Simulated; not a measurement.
# CdCl2 (CdCl2 (3R octahedral) bulk): the dielectric function from several functionals

Aim: the dielectric function of CdCl2 (CdCl2 (3R octahedral) bulk) in the independent-particle picture, and how it depends on the functional and on the gap. Plan: HSE06 for the gap; optics with PBE on 6×6×6; optics with r2SCAN on 6×6×6; optics with PBE and scissors to the HSE06 gap on 6×6×6; optics with PBE with spin-orbit coupling on 6×6×6.

Computed with the unnamed code (plane waves, PAW; no local fields, no excitons, unless a step's input says otherwise).

1 further run of the same task is left out (it didn't finish).

## (1) The structure to begin with

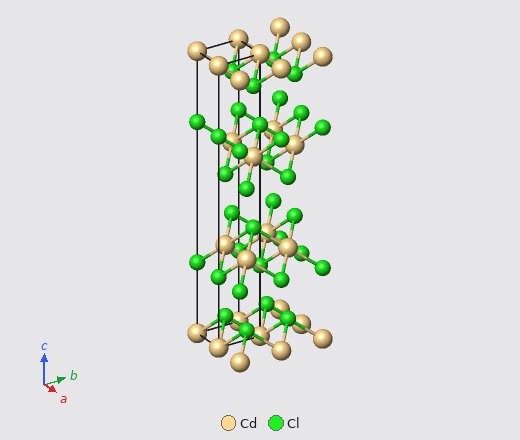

Start, viewed slightly off an axis; cadmium orange, chlorine green. 2×2×1 cells are drawn. Atoms on the faces are drawn again on the opposite ones. The cell drawn here is the conventional one.

Structure file:

```cif
data_structure
_symmetry_space_group_name_H-M 'R-3m:H'
_symmetry_Int_Tables_number 166
_cell_length_a 3.8322
_cell_length_b 3.8322
_cell_length_c 17.4709
_cell_angle_alpha 90.000
_cell_angle_beta 90.000
_cell_angle_gamma 120.000
_cell_volume 222.19
loop_
_atom_site_label
_atom_site_type_symbol
_atom_site_symmetry_multiplicity
_atom_site_Wyckoff_symbol
_atom_site_fract_x
_atom_site_fract_y
_atom_site_fract_z
_atom_site_occupancy
Cd1 Cd 3 a 0.00000 0.00000 0.00000 1
Cl1 Cl 6 c 0.33333 0.66667 0.91781 1
```

Cell and atoms come from an earlier r2SCAN+rVV10 relaxation.

## (2) A hybrid for the gap

Input file input.yaml:

```yaml
crystal:
  lattice:
    - [1.9160779113, 1.1062480978, 5.8236454018]
    - [-1.9160779113, 1.1062480978, 5.8236454018]
    - [0.0, -2.2124961957, 5.8236454017]
  atoms:
    - { symbol: Cd, position: [0.0, 0.0, 0.0] }
    - { symbol: Cl, position: [0.2511434612, 0.2511434612, 0.2511434612] }
    - { symbol: Cl, position: [0.7488565388, 0.7488565388, 0.7488565388] }
kpoints:
  mp_grid: { grid: [4, 4, 4] }
  band_path:
    path:
      - [0.0, 0.0, 0.0]
      - [0.5, 0.5, 0.5]
      - [0.8092773027, 0.1907226973, 0.5]
      - [0.5, -0.1907226973, 0.1907226973]
      - [0.5, 0.0, 0.0]
      - [0.3453613487, -0.3453613487, 0.0]
      - [0.6546386513, 0.0, 0.3453613487]
      - [0.5, 0.0, 0.5]
      - [0.0, 0.5, 0.5]
    npoints: 1
hamiltonian:
  xc: hse06
scf:
  occupations: { method: fixed }
  n_extra_bands: 4
output:
  forces: true
  stress: true
  eigenvalues: true
  write_density: true
  write_potential: true
  elf: true
  volumetric_format: npy
```

On the command line:

```bash
dft run input.yaml --threads 4 --pin off --max-ram 3686MiB --backend cpu --events-out ev --progress --plain --runs-dir out
```

What it wrote:

```text
Warning: output.stress: scf.convergence.dr2_threshold = 1e-7 eV (the SCF's general default) is looser than the 3e-10 eV advised for a printed stress (1e-10 eV for each atom of the cell: 3). What an SCF threshold leaves in a stress goes as its square root, and in the free energy as the threshold itself, and one threshold admits the most on a small cell: of the crystals measured, under no hybrid functional and no lock of the moments, on runs that ended without the residual-converged pass, on stresses that held no estimate of that error, the worst erred by over 100 MPa in a component at 1e-7 eV an atom and by under 5 at 1e-10. Set scf.convergence.dr2_threshold to 3e-10 eV or tighter. The threshold is an SCF's pass mark: one that does not reach it within its budget of iterations ends unconverged, or closes short of it on a stop that the run arms, and scf.convergence.dr2_threshold's page says what that costs each kind of run
Warning: output.stress: scf.exx.energy_threshold = 1e-6 eV is looser than the 3e-8 eV advised for a stress under a hybrid functional (1e-8 eV for each atom of the cell: 3). Every SCF of the exchange loop can meet its threshold on dr2 while the loop round them stops early: no threshold on dr2 bounds what that leaves in the stress. Set scf.exx.energy_threshold to 3e-8 eV or tighter. The threshold is the loop's pass mark: a loop that does not reach it within its budget of cycles ends unconverged, and scf.exx.energy_threshold's page has the law
Warning: RAYON_NUM_THREADS=4 ignored (pool sized by the plan → 4); use --threads N
basis.fft_grid_basis auto: the FFT boxes are laid along the combinations [[1, -1, 0], [0, 1, 0], [0, -1, 1]] of the cell's own vectors, 3.832, 6.230 and 3.832 Å long. The dense box has 27×45×27 points. Along the cell's own vectors, as sized, it would have 45×45×45, 2.78 times as many. Of the 12 symmetry operations that the crystal satisfies within crystal.symmetry.tolerance (time reversal apart; of a slab, those that keep its plane) the dense box along the cell's own vectors carries 12, and the one as laid loses 8 of those. basis.fft_grid_basis: typed keeps the cell's own vectors: state it where this run's energies or levels are differenced outside the engine with another run's, or held beside a run that keeps those vectors. Those combinations have planes normal to reciprocal vector 3, as the cell's own vectors have. Each planar average written beside output.write_density, output.write_potential has a row for each plane of the box: 27. The volumetric files lie along those combinations, not along the cell's own vectors: a cube or XSF file states them, and fields.json those of NumPy files.
scf.n_extra_bands = 4 over 17 filled bands (N_el = 34.0): the run solves 21 bands
Engine: dft, aarch64-unknown-linux-gnu
Pseudopotentials: kind: paw
Pseudopotential: Cd, paw, valence charge 20, recommended cutoff 420 eV (normal), Cd.paw
Pseudopotential: Cl, paw, valence charge 7, recommended cutoff 420 eV (normal), Cl.paw
Functional definition: HSE06
  parameter a = 0.25
  parameter omega = 0.11/bohr
  exchange = pbe_x - a*pbe_x_sr(omega) + a*exact_x_sr(omega)
  correlation = pbe_c
davidson cushion auto → on  (no smearing: the cushion is to keep the highest requested band from converging to the state above it; pin scf.eigensolver.cushion to override)
Crystal: 3 atoms, lattice volume = 74.065 Å³
Basis set: ecut = 420 eV, 1453 PW (Γ), FFT grids on a1−a2, a2, −a2+a3, exchange–correlation on 54×90×54 points (8 copies of the dense FFT grid, shifted against one another)
Bands: 21, of which v1, the nominal top of the filled ones, is band 17 counted from 1 (16 counted from 0)
Symmetry: 12 space group operations
Space group: R-3m (ITA 166), of the structure as read, at distance tolerance 4.2e-5 Å
k-points: 13 of 64
Non-local potential: Cd, projectors of the file, l = 0: 3, l = 1: 2, l = 2: 2, l = 3: 1
Non-local potential: Cl, projectors of the file, l = 0: 2, l = 1: 2, l = 2: 2
PAW form: soft (Blöchl's): semilocal exchange-correlation on the pseudo side does not see the compensation charge
PAW frozen core: Cd, regenerated for the run's functional, and the local potential with it (the file was generated under x = pbe(κ = 0.804, μ = 0.2195149727645171), c = pbe(β = 0.06672455060314922))
PAW frozen core: Cl, regenerated for the run's functional, and the local potential with it (the file was generated under x = pbe(κ = 0.804, μ = 0.2195149727645171), c = pbe(β = 0.06672455060314922))
PAW one-centre angular grid: Cd, 590 points (default); XC on 64 Gauss nodes
PAW one-centre angular grid: Cl, 110 points (default); XC on 64 Gauss nodes
Initial density: superposition of atomic densities (neutral atoms: chi_scale 0, normalization atom), corrected by the library's trained network
Initial wavefunctions: pseudopotential atomic-orbital guess
Functional: x = pbe(κ = 0.804, μ = 0.2195149727645171), c = pbe(β = 0.06672455060314922), warm-up for x = pbe(κ = 0.804, μ = 0.2195149727645171) + 0.25 (exact − pbe) at short range (hse, ω = 0.20786987370883472 Å⁻¹), c = pbe(β = 0.06672455060314922); HSE06 as pw.x's `hse` composes it (authors' and Libxc's form: `xc: wpbeh`)
SCF iter   1: F=—  HF=-10416.701179 eV  |F-HF|=—  |Δ(HF+E_count)|=         —  Δρ=9.29e-4  dr2=4.09e-4  ethr=1.77e-3  ⟨swp⟩=2.0  Hψ=1896  notcnv=0
preconditioner: auto → none  [insulator: Δε(μ)=3.515 eV  Ē_g=12.775 eV  n_scr=22 (ndim 8)  ℏωp=22.0 eV  f_vac=0.126]
iter 2 solved again at ethr=4.30e-8 eV; its pass at ethr=1.20e-6 eV (dr2=1.46e-5 eV) is discarded
SCF iter   2: F=-10416.701053 eV  HF=-10416.701034 eV  |F-HF|=1.88e-5  |Δ(HF+E_count)|=   1.45e-4  Δρ=2.22e-4  dr2=1.47e-5  ethr=4.30e-8  ⟨swp⟩=3.0  Hψ=1543  notcnv=0  defer=1
SCF 1 stopped early in 2 iterations: F = -10416.701053 eV  dr2 = 1.47e-5
Initial density: handed on by an earlier stage of this run
Initial wavefunctions: those handed on with the density
Functional: x = pbe(κ = 0.804, μ = 0.2195149727645171) + 0.25 (exact − pbe) at short range (hse, ω = 0.20786987370883472 Å⁻¹), c = pbe(β = 0.06672455060314922); HSE06 as pw.x's `hse` composes it (authors' and Libxc's form: `xc: wpbeh`)
Exchange kernel: α = 0.2500, screened, ω = 0.2079 Å⁻¹, Wigner–Seitz truncation, v(0) = 1031.9606 eV·Å³, q-mesh 4×4×4, nearest image of the exchange supercell L = 15.33 Å, pair-density grid 24×40×24, without the augmentation charges, whose exchange is taken in its separable form by FFT convolution over the k-point mesh (the finest that the files' search goes to), smooth part of the exact exchange by density-matrix convolution
Frozen-core exchange: fock
SCF iter   1: F=—  HF=-10421.936421 eV  |F-HF|=—  |Δ(HF+E_count)|=         —  Δρ=5.88e-3  dr2=1.90e-2  ethr=4.33e-7  ⟨swp⟩=7.2  Hψ=1456  notcnv=0
preconditioner: auto → none  [insulator: Δε(μ)=4.892 eV  Ē_g=14.880 eV  n_scr=22 (ndim 8)  ℏωp=22.0 eV  f_vac=0.126]
SCF iter   2: F=—  HF=-10421.931675 eV  |F-HF|=—  |Δ(HF+E_count)|=   4.75e-3  Δρ=2.30e-3  dr2=2.79e-3  ethr=4.33e-7  ⟨swp⟩=4.2  Hψ=1077  notcnv=0
SCF iter   3: F=—  HF=-10421.940871 eV  |F-HF|=—  |Δ(HF+E_count)|=   9.20e-3  Δρ=1.36e-3  dr2=1.02e-3  ethr=4.33e-7  ⟨swp⟩=4.4  Hψ=1029  notcnv=0
SCF iter   4: F=—  HF=-10421.940634 eV  |F-HF|=—  |Δ(HF+E_count)|=   2.37e-4  Δρ=2.45e-4  dr2=4.00e-5  ethr=4.33e-7  ⟨swp⟩=3.0  Hψ=875  notcnv=0
SCF iter   5: F=—  HF=-10421.940764 eV  |F-HF|=—  |Δ(HF+E_count)|=   1.30e-4  Δρ=1.28e-4  dr2=1.29e-5  ethr=7.21e-8  ⟨swp⟩=4.3  Hψ=881  notcnv=0
SCF iter   6: F=-10421.940760 eV  HF=-10421.940760 eV  |F-HF|=2.40e-7  |Δ(HF+E_count)|=   3.07e-6  Δρ=2.50e-5  dr2=1.07e-6  ethr=3.57e-8  ⟨swp⟩=3.0  Hψ=715  notcnv=0
SCF 2 stopped early in 6 iterations: F = -10421.940760 eV  dr2 = 1.07e-6
  Residual-converged pass: ⟨swp⟩=3.3  Hψ=769  notcnv=0  max |occ|·‖R‖ = 6.3e-6 eV (tolerance 6.7e-6 eV)  dr2=1.05e-6  dr2_onsite=1.67e-8  max |Δocc| = 0.0e0
hybrid outer 1: dexx = +1.058e-2 eV, tail = 2.94e-5 eV
Exchange kernel: α = 0.2500, screened, ω = 0.2079 Å⁻¹, Wigner–Seitz truncation, v(0) = 1031.9606 eV·Å³, q-mesh 4×4×4, nearest image of the exchange supercell L = 15.33 Å, pair-density grid 24×40×24, without the augmentation charges, whose exchange is taken in its separable form by FFT convolution over the k-point mesh (the finest that the files' search goes to), smooth part of the exact exchange by density-matrix convolution
Frozen-core exchange: fock
SCF iter   1: F=—  HF=-10421.940766 eV  |F-HF|=—  |Δ(HF+E_count)|=         —  Δρ=4.21e-5  dr2=3.12e-7  ethr=4.32e-7  ⟨swp⟩=3.2  Hψ=675  notcnv=0
preconditioner: auto → none  [insulator: Δε(μ)=4.924 eV  Ē_g=14.869 eV  n_scr=22 (ndim 8)  ℏωp=22.0 eV  f_vac=0.130]
SCF iter   2: F=—  HF=-10421.940766 eV  |F-HF|=—  |Δ(HF+E_count)|=  3.42e-10  Δρ=1.63e-5  dr2=8.53e-8  ethr=8.71e-10  ⟨swp⟩=4.0  Hψ=899  notcnv=0
SCF iter   3: F=—  HF=-10421.940766 eV  |F-HF|=—  |Δ(HF+E_count)|=   5.92e-9  Δρ=5.34e-6  dr2=2.96e-8  ethr=2.05e-10  ⟨swp⟩=3.2  Hψ=755  notcnv=0
SCF iter   4: F=—  HF=-10421.940766 eV  |F-HF|=—  |Δ(HF+E_count)|=   9.55e-8  Δρ=3.26e-6  dr2=8.66e-9  ethr=5.00e-11  ⟨swp⟩=4.8  Hψ=855  notcnv=0  defer=2
SCF iter   5: F=-10421.940766 eV  HF=-10421.940766 eV  |F-HF|=1.27e-10  |Δ(HF+E_count)|=   2.92e-9  Δρ=8.81e-7  dr2=3.77e-10  ethr=2.39e-11  ⟨swp⟩=3.1  Hψ=744  notcnv=0
SCF 3 converged in 5 iterations: F = -10421.940766 eV  dr2 = 3.77e-10
  Residual-converged pass: ⟨swp⟩=3.0  Hψ=675  notcnv=0  max |occ|·‖R‖ = 5.2e-7 eV (tolerance 5.4e-7 eV)  dr2=3.71e-10  dr2_onsite=3.12e-11  max |Δocc| = 0.0e0
hybrid outer 2: dexx = +2.394e-7 eV, tail = 2.32e-8 eV, Δε = 2.67e-3 eV (about 8.92e-5 eV left of the loop's levels), ΔF = 1.20e-4 eV/Å (tail 1.96e-4)
the search or the solves at the SCF's close seem to have found levels that the self-consistency loop had missed (the run counts 2). By its estimate they hold under 1e-12 electrons; where the run keeps them, the occupations were computed again with them
NSCF: frozen V_eff on 9 k-points
hybrid SCF converged: 2 outer / 11 inner (+2 warm-up), last move |dexx| = 2.39e-7 eV, tail = 2.32e-8 eV
Stability not checked: this state was not tested for a lower state beside it, because the functional holds exact exchange (a hybrid, or Hartree-Fock), whose exchange loop this test does not read (fock_operator; see scf.lower_state_search)
Free energy (F): -10421.940767 eV
Frozen-core exchange: fock
Harris-Foulkes:  -10421.940767 eV  (|F-HF|=1.27e-10)
Internal energy: -10421.940767 eV  (E = F + TS)
E sigma→0 (E₀):  -10421.940767 eV
Fermi energy:    3.058371 eV
--- Per-component energies (eV) ---
  E_band       = -642.530217
  E_kinetic    = 827.702034
  E_local      = -5004.369961  (includes V_loc(G=0)·N_el)
  E_nonlocal   = 93.151166
  E_hartree    = 2262.544958
  E_xc         = -312.343164
  E_vxc        = -369.120434  (∫ρ·V_xc dr)
  E_exx        = -119.016411  (= α·E_x^exact, valence–valence)
  E_paw        = -5368.850456  (= ΣΔE_a)
  E_vpaw       = -476.952459  (= ΣTr[D̂ρ^β])
  E_aug_tail   = 0.000194  (compensation charges beyond the density's cutoff)
  E_ewald      = -2799.934822
  E_core_change = -0.824305  (= ΣΔE_core)
  E_smearing   = -0.000000  (= −TS)
  E_closure    = 0.000001  (closes the sum)
  Σ components = -10421.940767   (vs F -10421.940767, Δ=-1.82e-12)
--- Forces (eV/Å), atoms counted from 1 ---
  atom   1  Cd    -0.00000000     0.00000000     0.00000000
  atom   2  Cl     0.00000000    -0.00000000     0.07998952
  atom   3  Cl     0.00000000     0.00000000    -0.07998952
  max |Σ_I F_I| component: 9.20e-31 eV/Å
--- Stress (GPa, compression-positive) ---
        1.438107       0.000000       0.000000
        0.000000       1.438107       0.000000
        0.000000       0.000000       1.107836
  P = ⅓ Tr σ = 1.3280 GPa (13.280 kbar)
--- Band table (eV; the first three rows and the last of 13) ---
  k-point 0: bands = ["-101.9221", "-61.6798", "-61.6782", "-61.6782", "-11.9900", "-11.1843", "-4.4950", "-4.4950", "-4.2747", "-4.0326", "-4.0326", "-0.1822", "2.4065", "2.4065", "2.8465", "2.8483", "2.8483", "7.9821", "10.5827", "13.6560", "13.6560"]
  k-point 1: bands = ["-101.9221", "-61.6796", "-61.6789", "-61.6784", "-11.7170", "-11.2150", "-4.4148", "-4.3170", "-4.1154", "-4.0780", "-4.0107", "-0.0533", "1.1230", "1.7092", "1.9709", "2.7654", "2.7721", "9.4248", "11.7728", "12.8490", "14.4748"]
  k-point 2: bands = ["-101.9221", "-61.6796", "-61.6795", "-61.6785", "-11.3834", "-11.2769", "-4.3930", "-4.2802", "-4.0688", "-3.9119", "-3.8635", "-0.2943", "0.2863", "1.3975", "1.5281", "2.3408", "2.7083", "9.6299", "11.8664", "13.8463", "14.3183"]
  k-point 12: bands = ["-101.9221", "-61.6798", "-61.6782", "-61.6782", "-11.8052", "-11.4108", "-4.4916", "-4.4916", "-4.2238", "-4.0323", "-4.0323", "0.5163", "1.6364", "2.2692", "2.2692", "2.9766", "2.9766", "9.1478", "10.6617", "13.9980", "13.9980"]
```

Wall time 32 s (4 threads of Arm Neoverse V1, shared host); peak memory 1.1 GiB.

HSE06 puts the least direct gap over the mesh and the named points at 5.134 eV, and the least gap at 4.924 eV.

[end of part 1 of 4]
